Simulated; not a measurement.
## Band-structure calculation of MgZn$_{2}$O$_{3}$

System: MgZn$_{2}$O$_{3}$ (P6₃mc, 12 atoms in the cell).
Method: DFT PBE, scalar-relativistic, plane waves, PAW, no spin polarisation.

The structure was made by a generator, so it may or may not be a known phase. Figures and captions count atoms from 1; the log counts them from 0 in places.

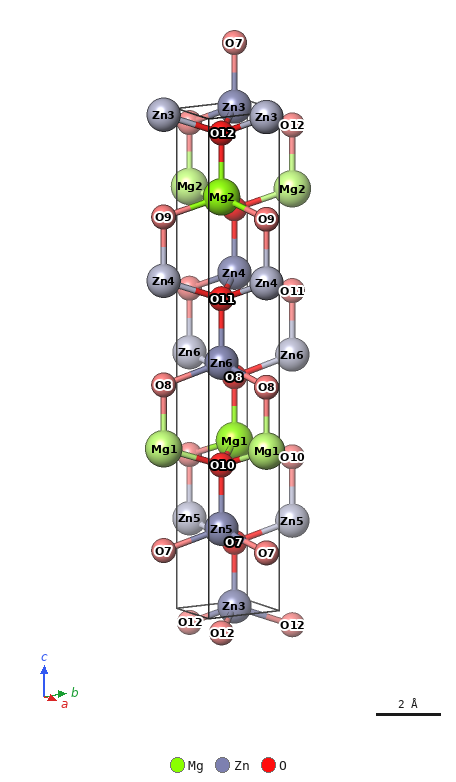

Fig. 1: The input geometry (ball-and-stick view of the cell of the calculation, seen slightly off an axis; neighbours outside the cell are drawn fainter; atoms are numbered from 1 in the order of the input). An atom can appear more than once, as a periodic image. Near neighbours in the periodic cell (some may lie outside the picture): Mg has 4 O at 1.98 to 2.00 Å; Zn has 4 O at 2.00 to 2.01 Å; O has 4 Zn at 2.00 to 2.01 Å; O has 1 Mg at 2.00 Å and 3 Zn at 2.00 Å; O has 3 Mg at 1.98 Å and 1 Zn at 2.01 Å.

Summary

| quantity | value |
| --- | --- |
| outcome | converged |
| space group (tolerance 0.01 Å) | P6₃mc (186) |
| electrons treated | 104 |
| free energy | −20535.4331 eV |
| Fermi energy | 6.894 eV |
| gap on the k-point mesh | 1.34 eV |
| gap on the band path | 1.34 eV |
| pressure | 0.02 GPa |
| largest force (length of the vector) | 0.007 eV/Å |
| hardware | 1 thread of Intel Xeon @ 2.50GHz (Skylake/Cascade Lake), 189 GiB of memory available, shared host |
| wall time | 5.3 min |
| peak memory | 0.91 GiB |

The input
```yaml
crystal:
  lattice:
    - [3.2905761854, 0.0, 0.0]
    - [-1.6452880927, 2.8497225696, 0.0]
    - [0.0, 0.0, 15.7159371261]
  atoms:
    - { symbol: Mg, position: [0.3333333333, 0.6666666667, 0.3317619495] }
    - { symbol: Mg, position: [0.6666666667, 0.3333333333, 0.8317619495] }
    - { symbol: Zn, position: [0.3333333333, 0.6666666667, -8.926e-07] }
    - { symbol: Zn, position: [0.3333333333, 0.6666666667, 0.6677300754] }
    - { symbol: Zn, position: [0.6666666667, 0.3333333333, 0.1677300754] }
    - { symbol: Zn, position: [0.6666666667, 0.3333333333, 0.4999991074] }
    - { symbol: O, position: [0.3333333333, 0.6666666667, 0.1279865802] }
    - { symbol: O, position: [0.3333333333, 0.6666666667, 0.4592987669] }
    - { symbol: O, position: [0.3333333333, 0.6666666667, 0.7953235107] }
    - { symbol: O, position: [0.6666666667, 0.3333333333, 0.2953235107] }
    - { symbol: O, position: [0.6666666667, 0.3333333333, 0.6279865802] }
    - { symbol: O, position: [0.6666666667, 0.3333333333, 0.9592987669] }
basis:
  ecutwfc: 420
kpoints:
  mp_grid: { grid: [12, 12, 2] }
  band_path:
    path:
      - [[0.0, 0.0, 0.0], [0.5, 0.0, 0.0], [0.33333333, 0.33333333, 0.0], [0.0, 0.0, 0.0], [0.0, 0.0, 0.5], [0.5, 0.0, 0.5], [0.33333333, 0.33333333, 0.5], [0.0, 0.0, 0.5]]
      - [[0.5, 0.0, 0.5], [0.5, 0.0, 0.0]]
      - [[0.33333333, 0.33333333, 0.5], [0.33333333, 0.33333333, 0.0]]
    npoints: 10
hamiltonian:
  xc: pbe
scf:
  occupations: { method: gaussian, width: 0.02 }
  n_extra_bands: 30
output:
  forces: true
  stress: true
  eigenvalues: true
  populations: true
  dos: { projected: true, de: 0.02, nscf_kmesh: { grid: [18, 18, 3] } }
  bader: false
  write_density: true
  write_potential: true
  elf: true
  volumetric_format: npy
```

Launched with:
```bash
dft run input.yaml --threads 1 --pin off --max-ram 2560MiB --backend cpu --events-out ev --progress --plain --runs-dir out
```

The program's output
```
scf.n_extra_bands = 30 over 52 filled bands (N_el = 104.0): the run solves 82 bands
Engine: dft, x86_64-unknown-linux-gnu
Pseudopotentials: kind: paw
Pseudopotential: Mg, paw, valence charge 10, recommended cutoff 420 eV (normal), Mg.paw
Pseudopotential: Zn, paw, valence charge 12, recommended cutoff 420 eV (normal), Zn.paw
Pseudopotential: O, paw, valence charge 6, recommended cutoff 420 eV (normal), O.paw
Functional definition: PBE
  parameter kappa = 0.804
  parameter beta = 0.06672455060314922
  exchange = pbe_x(kappa = kappa, mu = beta*pi^2/3)
  correlation = pbe_c(beta = beta)
Crystal: 12 atoms, lattice volume = 147.372 Å³
Basis set: ecut = 420 eV, 2945 PW (Γ), exchange–correlation on 48×48×216 points (8 copies of the dense FFT grid, shifted against one another)
Bands: 82, of which v1, the nominal top of the filled ones, is band 52 counted from 1 (51 counted from 0)
Symmetry: 12 space group operations
Space group: P63mc (ITA 186), of the structure as read, at distance tolerance 5.3e-5 Å
k-points: 38 of 288
Non-local potential: Mg, projectors of the file, l = 0: 3, l = 1: 2, l = 2: 1
Non-local potential: Zn, projectors of the file, l = 0: 2, l = 1: 2, l = 2: 3, l = 3: 1
Non-local potential: O, projectors of the file, l = 0: 2, l = 1: 2, l = 2: 1
PAW form: soft (Blöchl's): semilocal exchange-correlation on the pseudo side does not see the compensation charge
PAW one-centre angular grid: Mg, 110 points (default); XC on 64 Gauss nodes
PAW one-centre angular grid: Zn, 590 points (default); XC on 64 Gauss nodes
PAW one-centre angular grid: O, 110 points (default); XC on 64 Gauss nodes
Initial density: superposition of atomic densities (neutral atoms: chi_scale 0, normalization atom), corrected by the library's trained network
Initial wavefunctions: pseudopotential atomic-orbital guess
Functional: x = pbe(κ = 0.804, μ = 0.2195149727645171), c = pbe(β = 0.06672455060314922)
SCF iter   1: F=—  HF=-20535.434320 eV  |F-HF|=—  |Δ(HF+E_count)|=         —  Δρ=1.36e-3  dr2=6.60e-3  ethr=1.77e-3  ⟨swp⟩=5.9  Hψ=13979  notcnv=0  defer=341
preconditioner: auto → Resta (q_TF=auto, 2.574 Å⁻¹)  ε∞=3.9  [insulator: Δε(μ)=1.352 eV  Ē_g=16.814 eV  σ=0.020 eV  W_gap=1.00  n_scr=54 (ndim 8)  ℏωp=28.7 eV  f_vac=0.042  D(μ)=0.00/eV (n_scr^D=0)  ε∞_Penn≈3.9]
SCF iter   2: F=—  HF=-20535.432978 eV  |F-HF|=—  |Δ(HF+E_count)|=   1.34e-3  Δρ=6.88e-4  dr2=1.33e-3  ethr=6.35e-6  ⟨swp⟩=2.0  Hψ=5723  notcnv=0  defer=896
SCF iter   3: F=—  HF=-20535.432818 eV  |F-HF|=—  |Δ(HF+E_count)|=   1.60e-4  Δρ=3.04e-4  dr2=3.98e-4  ethr=1.28e-6  ⟨swp⟩=2.5  Hψ=4007  notcnv=0  defer=896
SCF iter   4: F=—  HF=-20535.432765 eV  |F-HF|=—  |Δ(HF+E_count)|=   5.22e-5  Δρ=1.32e-4  dr2=2.64e-5  ethr=3.82e-7  ⟨swp⟩=2.1  Hψ=3600  notcnv=0  defer=896
SCF iter   5: F=—  HF=-20535.433085 eV  |F-HF|=—  |Δ(HF+E_count)|=   3.20e-4  Δρ=6.39e-5  dr2=6.65e-6  ethr=2.53e-8  ⟨swp⟩=2.0  Hψ=4171  notcnv=0  defer=896
SCF iter   6: F=—  HF=-20535.433084 eV  |F-HF|=—  |Δ(HF+E_count)|=   1.10e-6  Δρ=3.34e-5  dr2=1.28e-6  ethr=6.39e-9  ⟨swp⟩=2.0  Hψ=3790  notcnv=0  defer=896
SCF iter   7: F=—  HF=-20535.433084 eV  |F-HF|=—  |Δ(HF+E_count)|=   3.46e-7  Δρ=1.22e-5  dr2=1.99e-7  ethr=1.23e-9  ⟨swp⟩=2.1  Hψ=4144  notcnv=0  defer=896
SCF iter   8: F=-20535.433084 eV  HF=-20535.433084 eV  |F-HF|=2.52e-8  |Δ(HF+E_count)|=   9.05e-8  Δρ=6.20e-6  dr2=3.78e-8  ethr=9.62e-11  ⟨swp⟩=16.7  Hψ=24519  notcnv=0
SCF 1 converged in 8 iterations: F = -20535.433084 eV  dr2 = 3.78e-8
  greatest PAW one-centre occupation: 1.000 electrons in one spin orbital (limit 2), on the Mg atom at site 1 (counted from 0), in its partial waves of l = 0
NSCF: frozen V_eff on 93 k-points
NSCF: frozen V_eff on 74 k-points
SCF converged after 8 iterations
Free energy (F): -20535.433084 eV
Harris-Foulkes:  -20535.433084 eV  (|F-HF|=2.52e-8)
Internal energy: -20535.433084 eV  (E = F + TS)
E sigma→0 (E₀):  -20535.433084 eV
Fermi energy:    6.893987 eV
--- Per-component energies (eV) ---
  E_band       = -579.952680
  E_kinetic    = 1727.489728
  E_local      = -11930.322213  (includes V_loc(G=0)·N_el)
  E_nonlocal   = 2956.270908
  E_hartree    = 4698.098930
  E_xc         = -1047.415564
  E_vxc        = -845.279309  (∫ρ·V_xc dr)
  E_paw        = -8861.076434  (= ΣΔE_a)
  E_vpaw       = -1884.311134  (= ΣTr[D̂ρ^β])
  E_aug_tail   = 0.013254  (compensation charges beyond the density's cutoff)
  E_ewald      = -8078.491694
  E_smearing   = -0.000000  (= −TS)
  E_closure    = 0.000000  (closes the sum)
  Σ components = -20535.433084   (vs F -20535.433084, Δ=0.00e0)
--- Forces (eV/Å), atoms counted from 1 ---
  atom   1  Mg     0.00000000    -0.00000000     0.00251452
  atom   2  Mg     0.00000000     0.00000000     0.00251452
  atom   3  Zn     0.00000000    -0.00000000     0.00459264
  atom   4  Zn     0.00000000    -0.00000000     0.00291644
  atom   5  Zn    -0.00000000     0.00000000     0.00291644
  atom   6  Zn     0.00000000     0.00000000     0.00459264
  atom   7  O      0.00000000     0.00000000    -0.00228187
  atom   8  O      0.00000000     0.00000000    -0.00700051
  atom   9  O      0.00000000    -0.00000000    -0.00073166
  atom  10  O     -0.00000000     0.00000000    -0.00073166
  atom  11  O      0.00000000    -0.00000000    -0.00228187
  atom  12  O      0.00000000    -0.00000000    -0.00700051
  max |Σ_I F_I| component: 1.91e-5 eV/Å
--- Stress (GPa, compression-positive) ---
        0.045527       0.000000      -0.000000
        0.000000       0.045527       0.000000
       -0.000000       0.000000      -0.037041
  P = ⅓ Tr σ = 0.0180 GPa (0.180 kbar)
--- Band table (eV; the first three rows and the last of 38) ---
  k-point 0: bands = ["-66.5472", "-66.5472", "-33.3198", "-33.3198", "-33.2926", "-33.2926", "-33.2926", "-33.2926", "-11.2584", "-11.1921", "-10.9294", "-10.7932", "-10.4840", "-10.4136", "0.7902", "0.8095", "0.8779", "0.8779", "0.8789", "0.8789", "1.0247", "1.0270", "1.0270", "1.0279", "1.0279", "1.3130", "1.7892", "1.9062", "1.9062", "1.9114", "1.9114", "2.0397", "2.0397", "2.0463", "2.0463", "2.2919", "3.6902", "4.2440", "4.8610", "4.8610", "4.8746", "4.8746", "5.2989", "5.8299", "5.8299", "5.8636", "5.8636", "6.0388", "6.2007", "6.2007", "6.2218", "6.2218", "7.5659", "8.8096", "9.3480", "10.6786", "11.7699", "12.4250", "14.6963", "15.6053", "15.9910", "18.1065", "18.7475", "18.9887", "18.9887", "19.1692", "19.1692", "19.5385", "19.5385", "19.5555", "19.5555", "20.6973", "20.6973", "21.0071", "21.0071", "21.0801", "22.5425", "23.5261", "23.6931", "23.6931", "23.8897", "24.3527"]
  k-point 1: bands = ["-66.5472", "-66.5472", "-33.3198", "-33.3198", "-33.2926", "-33.2926", "-33.2926", "-33.2926", "-11.2299", "-11.2299", "-10.8609", "-10.8609", "-10.4445", "-10.4445", "0.7970", "0.7970", "0.8784", "0.8784", "0.8784", "0.8784", "1.0275", "1.0275", "1.0275", "1.0275", "1.1406", "1.1406", "1.9088", "1.9088", "1.9088", "1.9088", "2.0431", "2.0431", "2.0431", "2.0431", "2.0571", "2.0571", "3.9496", "3.9496", "4.8678", "4.8678", "4.8678", "4.8678", "5.6636", "5.6636", "5.8465", "5.8465", "5.8465", "5.8465", "6.2118", "6.2118", "6.2118", "6.2118", "8.0775", "8.0775", "10.1026", "10.1026", "12.1498", "12.1498", "14.9990", "14.9990", "16.9450", "16.9450", "19.0685", "19.0685", "19.0685", "19.0685", "19.5546", "19.5546", "19.5546", "19.5546", "20.0700", "20.0700", "20.8506", "20.8506", "20.8506", "20.8506", "23.0311", "23.0311", "23.9480", "23.9480", "23.9480", "23.9480"]
  k-point 2: bands = ["-66.5471", "-66.5471", "-33.3196", "-33.3196", "-33.2944", "-33.2944", "-33.2930", "-33.2930", "-11.2244", "-11.1613", "-10.8994", "-10.7705", "-10.4626", "-10.3966", "0.7958", "0.8141", "0.8404", "0.8521", "0.9024", "0.9035", "1.0128", "1.0247", "1.0546", "1.0558", "1.0776", "1.3542", "1.7555", "1.8863", "1.9037", "1.9089", "1.9410", "2.0044", "2.0398", "2.0466", "2.0768", "2.3892", "3.7043", "4.2141", "4.6632", "4.7129", "4.8298", "4.8465", "5.2268", "5.6142", "5.7160", "5.7509", "5.7938", "5.8421", "6.0050", "6.0378", "6.1423", "6.1693", "8.0337", "9.0514", "9.5924", "10.9112", "11.9430", "12.6763", "14.6726", "15.5854", "15.9646", "17.8316", "18.4783", "18.5090", "18.7140", "19.0493", "19.0938", "19.1803", "19.2404", "19.5322", "19.6711", "20.0832", "20.5510", "20.7799", "21.1622", "21.2307", "22.2565", "23.1400", "23.5659", "23.8316", "23.9065", "24.0360"]
  k-point 37: bands = ["-66.5454", "-66.5454", "-33.3161", "-33.3161", "-33.3151", "-33.3151", "-33.3076", "-33.3076", "-10.6293", "-10.6293", "-10.4028", "-10.4028", "-10.1375", "-10.1375", "0.9645", "0.9645", "1.0791", "1.0791", "1.2660", "1.2660", "1.3426", "1.3426", "1.5330", "1.5330", "1.7579", "1.7579", "1.8789", "1.8789", "1.9519", "1.9519", "2.0300", "2.0300", "2.1833", "2.1833", "2.4828", "2.4828", "2.7152", "2.7152", "2.7237", "2.7237", "3.6097", "3.6097", "3.6919", "3.6919", "4.5147", "4.5147", "4.5485", "4.5485", "4.6896", "4.6896", "5.1598", "5.1598", "13.8750", "13.8750", "13.8957", "13.8957", "14.0868", "14.0868", "14.1107", "14.1107", "14.3735", "14.3735", "14.9034", "14.9034", "15.6668", "15.6668", "16.5956", "16.5956", "18.1005", "18.1005", "19.2607", "19.2607", "20.8081", "20.8081", "21.3091", "21.3091", "21.6442", "21.6442", "22.8172", "22.8172", "24.8439", "24.8439"]
--- Löwdin populations: 12 sites ---
  site symbol       q [e]
     0     Mg      8.4579
     1     Mg      8.4579
     2     Zn     10.5873
     3     Zn     10.5882
     4     Zn     10.5882
     5     Zn     10.5873
     6      O      7.2476
     7      O      7.2781
     8      O      7.3581
     9      O      7.3581
    10      O      7.2476
    11      O      7.2781
  spilling = 0.009283 (of n_electrons = 104.000000)
```

File populations.tsv
```
# site	symbol	l	j	q
# orbitals = lowdin
# n_electrons = 104.000000
# spilling = 0.009283
0	Mg	0_2S	-	1.997716
0	Mg	0_3S	-	0.460392
0	Mg	1_2P	-	5.999794
1	Mg	0_2S	-	1.997716
1	Mg	0_3S	-	0.460392
1	Mg	1_2P	-	5.999794
2	Zn	0_4S	-	0.608894
2	Zn	2_3D	-	9.978382
3	Zn	0_4S	-	0.610039
3	Zn	2_3D	-	9.978210
4	Zn	0_4S	-	0.610039
4	Zn	2_3D	-	9.978210
5	Zn	0_4S	-	0.608894
5	Zn	2_3D	-	9.978382
6	O	0_2S	-	1.876192
6	O	1_2P	-	5.371442
7	O	0_2S	-	1.870564
7	O	1_2P	-	5.407578
8	O	0_2S	-	1.857471
8	O	1_2P	-	5.500611
9	O	0_2S	-	1.857471
9	O	1_2P	-	5.500611
10	O	0_2S	-	1.876192
10	O	1_2P	-	5.371442
11	O	0_2S	-	1.870564
11	O	1_2P	-	5.407578
```

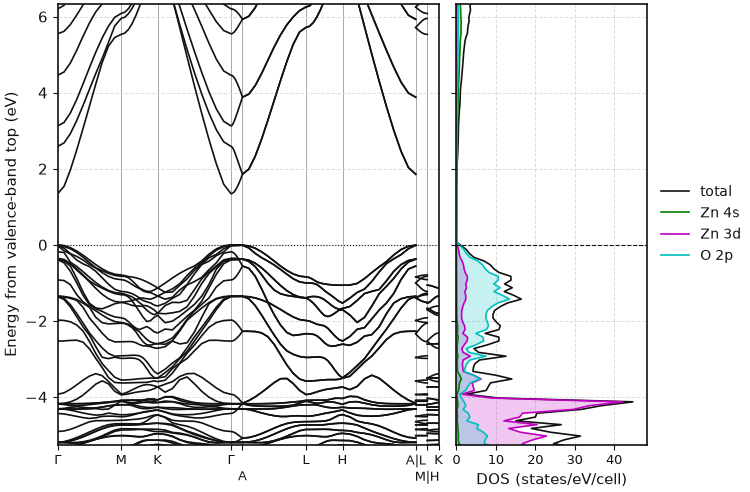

Fig. 2: Band structure along Γ–M–K–Γ–A–L–H–A|L–M|H–K and density of states (projected on Löwdin-orthogonalised atomic shells), with energies from the valence-band top. There is a gap of 1.34 eV on this path, direct, at Γ.

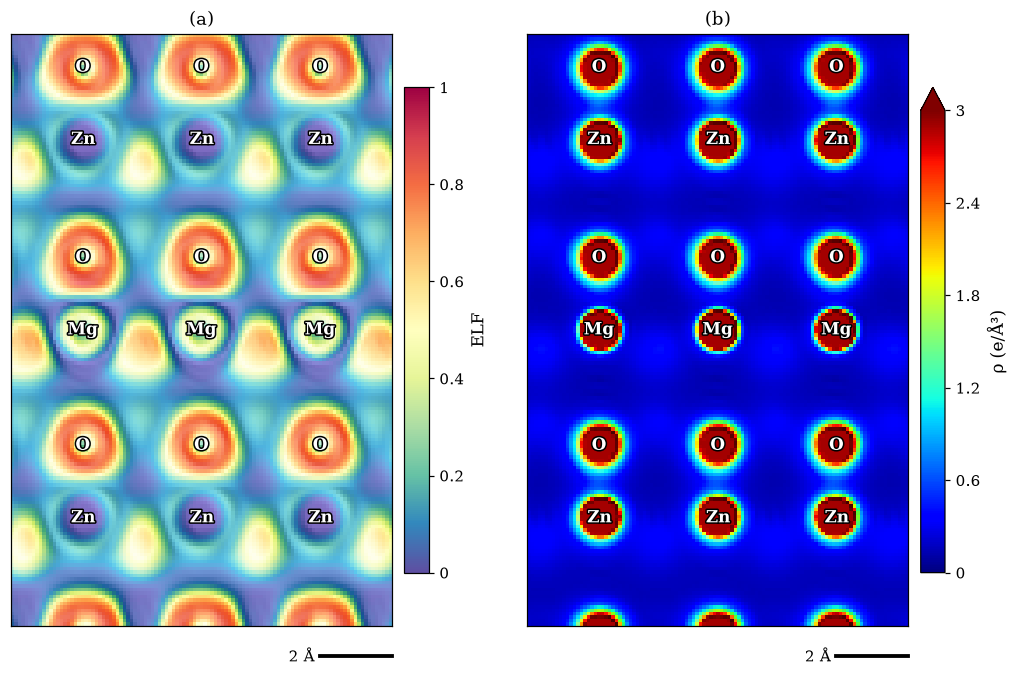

Fig. 3: (a) electron localisation function; (b) valence pseudo-density on the (010) plane of the conventional cell. The section cuts through Mg, Zn and O sites. Mg–O (2.00 Å): ρ is about 0.42 e/Å³ halfway; the ELF is about 0.40 at the midpoint. Zn–O (2.01 Å): ρ at the midpoint is about 0.58 e/Å³; the ELF is about 0.25 at the midpoint. Away from the nuclei the density in this plane falls to 0.02 e/Å³ at its lowest. In a PAW calculation such maps are meaningful between the atoms, not at the nuclei.

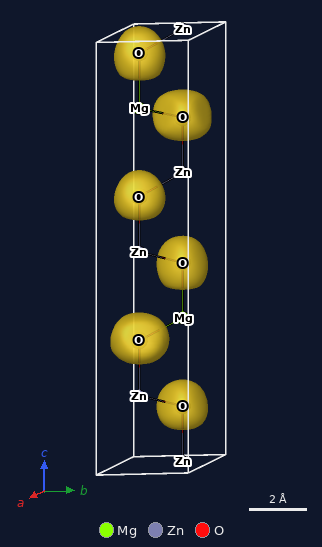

Fig. 4: Isosurface of the ELF at 0.6 (yellow), seen slightly off an axis. Core shells and regions of very low density are left out. Sticks mark near contacts. The outline is the cell set on symmetry axes. Profiles from the grid: Mg–O (1.98 Å): the ELF is about 0.35 at the midpoint. Zn–O (2.00 Å): the ELF is about 0.25 at the midpoint.
